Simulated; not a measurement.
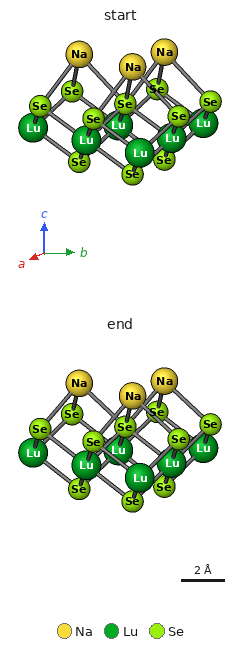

The structure of a crystal of NaLuSe2 (built on the NaFeO2 type) before (top) and after (bottom) a relaxation, at one scale.

Style: ball-and-stick. Shown: the atoms within 5.0 Å of the atom that moves most (axes of the conventional cell (3 times the calculation's cell)), slightly off an axis. Lengths and directions refer to the drawn axes.

The calculation used an electronic-structure code, DFT PBE, scalar-relativistic, plane waves, PAW. Settings: plane-wave cutoff 420 eV; k-point mesh 10 × 10 × 10; occupations gaussian; smearing width 0.05 eV; no spin polarisation; cell and atoms relaxed; force threshold 0.01 eV/Å; at most 60 steps.

**Describe what moved and what it gained.**

The largest moves relative to the cell, 0.18 Å, are those of Se atoms. Lu and Na stay in place. The drawn cell changes as follows: a = b 4.070 → 4.069 Å (0.0 %), c 22.161 → 21.007 Å (−5.2 %); the volume changes by −5.2 %. Some distances before and after: Na–Se 3.230 → 3.035 Å, Lu–Se 2.775 → 2.831 Å. Bond angles that change, for instance: Na–Se–Na 78.1° → 84.2°, Na–Se–Lu 168.8° → 174.6°, Se–Lu–Se 85.7° → 88.1°. The space group stays R-3m (No. 166). Over 4 accepted moves (5 points after the start) the energy falls by 48.0 meV per atom. Largest force component: 1 eV/Å at the start, 0.0075 eV/Å at the end. The pressure goes from 1.07 to 0.02 GPa. The SCF was repeated once at an unchanged geometry on a basis and grid sized afresh for the cell, which shifted the energy by 0.1 meV per atom at most. The run took of the order of 90 core-seconds on a shared host.
